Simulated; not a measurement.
**Single-point calculation, with input and output: Ru**

The run: single-point calculation of Ru (Pm-3m, 1 atom in the cell). Method and program: DFT, PBE, PAW with the program's default frozen-core files, scalar-relativistic, no spin polarisation.

Its volume is 0.90 times that of the source entry. It belongs to a series of runs on one base structure; here: volume scaled by 0.9, PAW files. Figures and captions count atoms from 1; the log counts them from 0 in places.

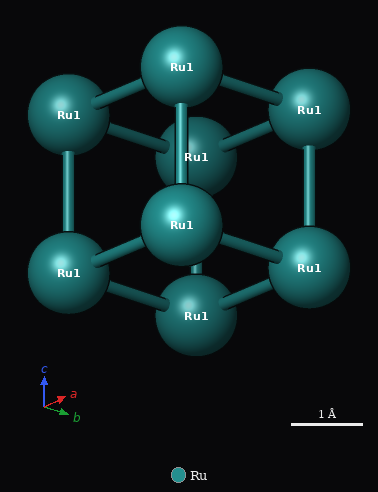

The input geometry (ball-and-stick view of the cell of the calculation, seen at an oblique angle; atoms are numbered from 1 in the order of the input). Near neighbours in the crystal (not all of them lie inside the picture): Ru has 6 Ru at 2.43 Å.

## Summary

| quantity | value |
| --- | --- |
| outcome | converged |
| space group (tolerance 0.01 Å) | Pm-3m (221) |
| electrons treated | 16 |
| free energy | −5877.4490 eV |
| Fermi energy | 22.434 eV |
| pressure | 29.61 GPa |
| largest force (length of the vector) | under 0.001 eV/Å |
| hardware | 1 thread of Arm Neoverse V1, 24 GiB of memory available, shared host |
| wall time | 2.2 s |
| peak memory | 0.27 GiB |

## Remarks

The cell is under a pressure of 30 GPa at this level, so it is not at its volume of zero pressure.

## Input
```yaml
crystal:
  lattice:
    - [2.425423569, 0.0, 0.0]
    - [0.0, 2.425423569, 0.0]
    - [0.0, 0.0, 2.425423569]
  atoms:
    - { symbol: Ru, position: [0.0, 0.0, 0.0] }
kpoints:
  mp_grid: { grid: [15, 15, 15] }
scf:
  occupations: { method: fermi_dirac, width: 0.1 }
hamiltonian:
  xc: pbe
  pseudopotentials: { kind: paw }
output:
  forces: true
  stress: true
  eigenvalues: true
  populations: true
  write_density: true
  write_potential: true
  elf: true
  volumetric_format: npy
```

Launched with:
```bash
dft run input.yaml --threads 1 --pin off --max-ram 2048MiB --backend cpu --events-out ev --progress --plain --runs-dir out
```

## Log
```
Engine: dft, aarch64-unknown-linux-gnu
Pseudopotentials: kind: paw
Pseudopotential: Ru, paw, valence charge 16, recommended cutoff 420 eV (normal), Ru.paw
Functional definition: PBE
  parameter kappa = 0.804
  parameter beta = 0.06672455060314922
  exchange = pbe_x(kappa = kappa, mu = beta*pi^2/3)
  correlation = pbe_c(beta = beta)
Crystal: 1 atoms, lattice volume = 14.268 Å³
Basis set: ecut = 420 eV, 257 PW (Γ), exchange–correlation on 36×36×36 points (8 copies of the dense FFT grid, shifted against one another)
Bands: 12, of which v1, the nominal top of the filled ones, is band 8 counted from 1 (7 counted from 0)
Symmetry: 48 space group operations
Space group: Pm-3m (ITA 221), of the structure as read, at distance tolerance 2.4e-5 Å
k-points: 120 of 3375
Non-local potential: Ru, projectors of the file, l = 0: 3, l = 1: 2, l = 2: 2, l = 3: 1
PAW form: soft (Blöchl's): semilocal exchange-correlation on the pseudo side does not see the compensation charge
PAW one-centre angular grid: Ru, 590 points (default); XC on 64 Gauss nodes
Initial density: superposition of atomic densities (neutral atoms: chi_scale 0, normalization atom), corrected by the library's trained network
Initial wavefunctions: pseudopotential atomic-orbital guess
Functional: x = pbe(κ = 0.804, μ = 0.2195149727645171), c = pbe(β = 0.06672455060314922)
SCF iter   1: F=—  HF=-5877.449834 eV  |F-HF|=—  |Δ(HF+E_count)|=         —  Δρ=1.01e-2  dr2=3.88e-3  ethr=1.77e-3  ⟨swp⟩=5.0  Hψ=8059  notcnv=0
preconditioner: auto → none  [metal: Δε(μ)=0.037 eV  Ē_g=11.174 eV  σ=0.100 eV  W_gap=0.09  n_scr=6 (ndim 8)  ℏωp=27.8 eV  f_vac=0.000  D(μ)=1.28/eV (n_scr^D=18)  sad-step TF]
SCF iter   2: F=—  HF=-5877.448720 eV  |F-HF|=—  |Δ(HF+E_count)|=   1.11e-3  Δρ=5.40e-3  dr2=9.96e-4  ethr=2.42e-5  ⟨swp⟩=2.1  Hψ=3063  notcnv=0
SCF iter   3: F=—  HF=-5877.449006 eV  |F-HF|=—  |Δ(HF+E_count)|=   2.86e-4  Δρ=6.43e-4  dr2=4.42e-5  ethr=6.23e-6  ⟨swp⟩=2.6  Hψ=2251  notcnv=0
SCF iter   4: F=—  HF=-5877.449013 eV  |F-HF|=—  |Δ(HF+E_count)|=   7.26e-6  Δρ=2.31e-4  dr2=4.42e-6  ethr=2.76e-7  ⟨swp⟩=2.7  Hψ=2487  notcnv=0
SCF iter   5: F=—  HF=-5877.449012 eV  |F-HF|=—  |Δ(HF+E_count)|=   9.01e-7  Δρ=5.13e-5  dr2=2.47e-7  ethr=2.76e-8  ⟨swp⟩=2.3  Hψ=2288  notcnv=0
SCF iter   6: F=-5877.449012 eV  HF=-5877.449012 eV  |F-HF|=4.77e-10  |Δ(HF+E_count)|=   2.81e-8  Δρ=5.29e-6  dr2=2.50e-9  ethr=6.25e-10  ⟨swp⟩=7.8  Hψ=8379  notcnv=0
SCF 1 converged in 6 iterations: F = -5877.449012 eV  dr2 = 2.50e-9
  greatest PAW one-centre occupation: 0.999 electrons in one spin orbital (limit 2), on the Ru atom at site 0 (counted from 0), in its partial waves of l = 0
```

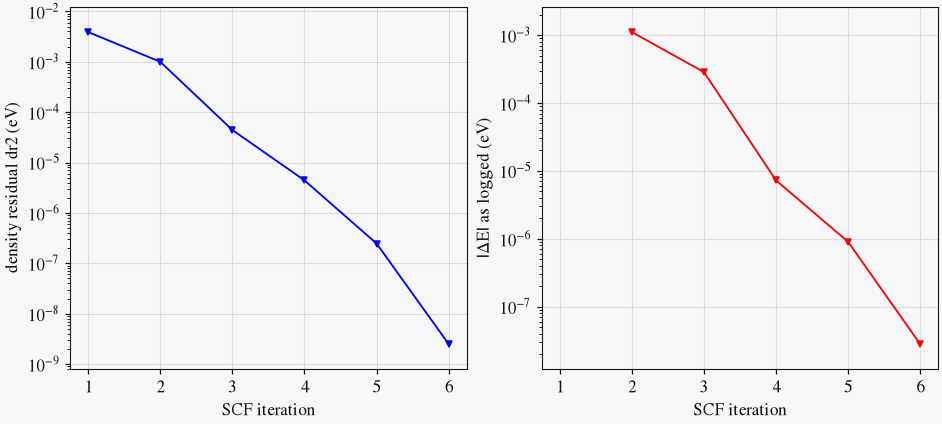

Convergence of the self-consistent field: density residual dr2 and size of the energy change against the SCF iteration. The residual falls at every step.

```
SCF converged after 6 iterations
Free energy (F): -5877.449012 eV
Harris-Foulkes:  -5877.449012 eV  (|F-HF|=4.77e-10)
Internal energy: -5877.407300 eV  (E = F + TS)
E sigma→0 (E₀):  -5877.428156 eV
Entropy (-TS):   -0.041712 eV (-41.712 meV/atom)
Fermi energy:    22.433942 eV
--- Per-component energies (eV) ---
  E_band       = -71.833729
  E_kinetic    = 519.484489
  E_local      = -1393.699763  (includes V_loc(G=0)·N_el)
  E_nonlocal   = 346.292403
  E_hartree    = 460.025600
  E_xc         = -191.096503
  E_vxc        = -239.955227  (∫ρ·V_xc dr)
  E_paw        = -3462.262975  (= ΣΔE_a)
  E_vpaw       = -224.005183  (= ΣTr[D̂ρ^β])
  E_aug_tail   = -0.000167  (compensation charges beyond the density's cutoff)
  E_ewald      = -2156.150385
  E_smearing   = -0.041712  (= −TS)
  E_closure    = 0.000000  (closes the sum)
  Σ components = -5877.449012   (vs F -5877.449012, Δ=0.00e0)
--- Forces (eV/Å), atoms counted from 1 ---
  atom   1  Ru    -0.00000000     0.00000000     0.00000000
  max |Σ_I F_I| component: 5.14e-32 eV/Å
--- Stress (GPa, compression-positive) ---
       29.613965       0.000000      -0.000000
        0.000000      29.613965       0.000000
        0.000000       0.000000      29.613965
  P = ⅓ Tr σ = 29.6140 GPa (296.140 kbar)
--- Band table (eV; the first three rows and the last of 120) ---
  k-point 0: bands = ["-50.7860", "-20.0072", "-20.0072", "-20.0072", "14.6938", "16.2984", "16.2984", "24.3353", "24.3353", "24.3353", "39.7402", "39.7402"]
  k-point 1: bands = ["-50.7777", "-20.0735", "-20.0016", "-20.0016", "14.8423", "16.3328", "16.4630", "24.1639", "24.1639", "24.3482", "38.9074", "40.0205"]
  k-point 2: bands = ["-50.7541", "-20.2590", "-19.9857", "-19.9857", "15.2277", "16.4314", "16.9843", "23.7061", "23.7061", "24.3849", "37.1294", "40.7933"]
  k-point 119: bands = ["-50.2221", "-21.0573", "-21.0556", "-21.0556", "16.9406", "17.0050", "17.0050", "26.5318", "26.5318", "31.3970", "35.7256", "36.5154"]
--- Löwdin populations: 1 site ---
  site symbol       q [e]
     0     Ru     15.9407
  spilling = 0.003704 (of n_electrons = 16.000000)
```

## File populations.tsv
```
# site	symbol	l	j	q
# orbitals = lowdin
# n_electrons = 16.000000
# spilling = 0.003704
0	Ru	0_4S	-	1.948654
0	Ru	0_5S	-	0.723792
0	Ru	1_4P	-	5.985805
0	Ru	2_4D	-	7.282483
```

## File rho_z.tsv
```
# z_ang	rho[e/angstrom^3]
# format = dft-planar-average/11
# lattice	2.425423569	0.000000000	0.000000000
# lattice	0.000000000	2.425423569	0.000000000
# lattice	0.000000000	0.000000000	2.425423569
# sites	1
# site	44	0.000000000	0.000000000	0.000000000
0.000000	2.387304e0
0.134746	2.285448e0
0.269492	1.994264e0
0.404237	1.567661e0
0.538983	1.106797e0
0.673729	7.204376e-1
0.808475	4.682333e-1
0.943220	3.393356e-1
1.077966	2.833146e-1
1.212712	2.667571e-1
1.347458	2.833146e-1
1.482203	3.393356e-1
1.616949	4.682333e-1
1.751695	7.204376e-1
1.886441	1.106797e0
2.021186	1.567661e0
2.155932	1.994264e0
2.290678	2.285448e0
```

## File v_z.tsv
```
# z_ang	v_es[eV]	v_tot[eV]
# format = dft-planar-average/11
# xc	pbe
# density_cutoff_ev	1680
# datasets	Ru=:simpson_from_first_knot:soft
# lattice	2.425423569	0.000000000	0.000000000
# lattice	0.000000000	2.425423569	0.000000000
# lattice	0.000000000	0.000000000	2.425423569
# sites	1
# site	44	0.000000000	0.000000000	0.000000000
0.000000	-8.684918e0	-2.562064e1
0.134746	-7.481059e0	-2.423127e1
0.269492	-4.067589e0	-2.025818e1
0.404237	1.010093e0	-1.425001e1
0.538983	6.957775e0	-7.091026e0
0.673729	1.277700e1	5.970228e-2
0.808475	1.746125e1	5.949854e0
0.943220	2.040867e1	9.747502e0
1.077966	2.184631e1	1.152208e1
1.212712	2.228893e1	1.198074e1
1.347458	2.184631e1	1.152208e1
1.482203	2.040867e1	9.747502e0
1.616949	1.746125e1	5.949854e0
1.751695	1.277700e1	5.970228e-2
1.886441	6.957775e0	-7.091026e0
2.021186	1.010093e0	-1.425001e1
2.155932	-4.067589e0	-2.025818e1
2.290678	-7.481059e0	-2.423127e1
```

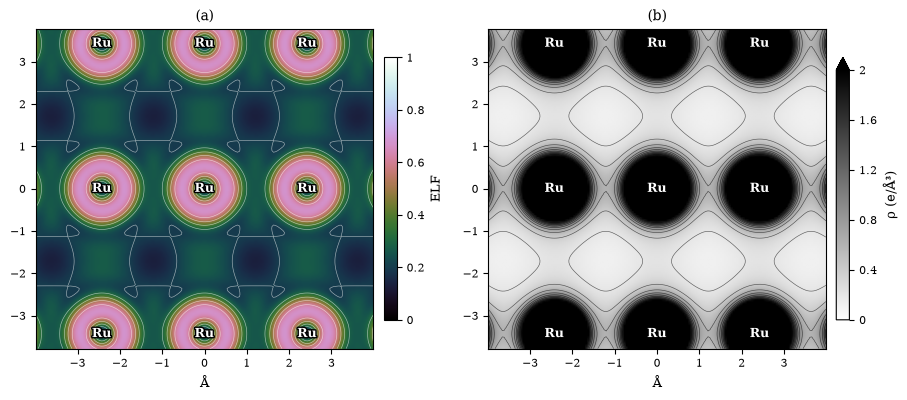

(a) ELF; (b) valence charge density (pseudo) on the (101) plane of the conventional cell. The section cuts through Ru sites. Ru–Ru (2.43 Å): the density is about 0.6 e/Å³ at the midpoint; the ELF is about 0.25 at the midpoint; no shared electron pair. Away from the nuclei the density in this plane falls to 0.12 e/Å³ at its lowest. The strong features right at Ru lie inside the PAW spheres (semicore, d or f shells) and say nothing about bonding. The plotted fields are those of the smooth pseudo-waves, so they aren't physical inside the PAW spheres.

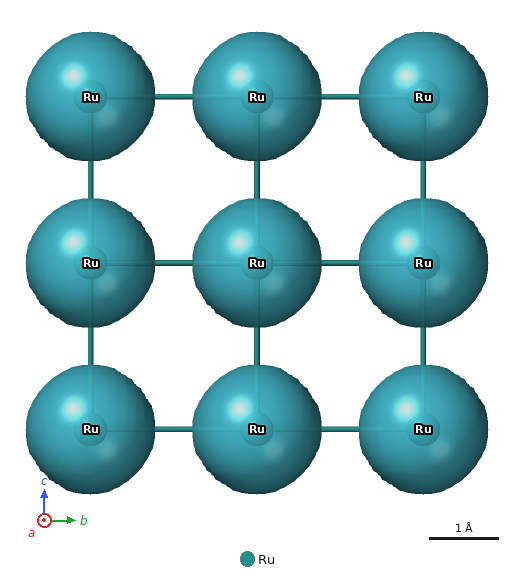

Isosurface of the valence electron density at 1 e/Å³ (cyan), seen along the a axis. Sticks mark near contacts. The outline is the cell set on symmetry axes. At this value the density breaks into separate islands; it holds about 75 % of the electrons treated as valence (semicore included). It is pinched off along the Ru–Ru (2.43 Å) contacts. On the grid the lowest density along these lines, outside the cores, is 0.6 e/Å³ (Ru–Ru, 2.43 Å).
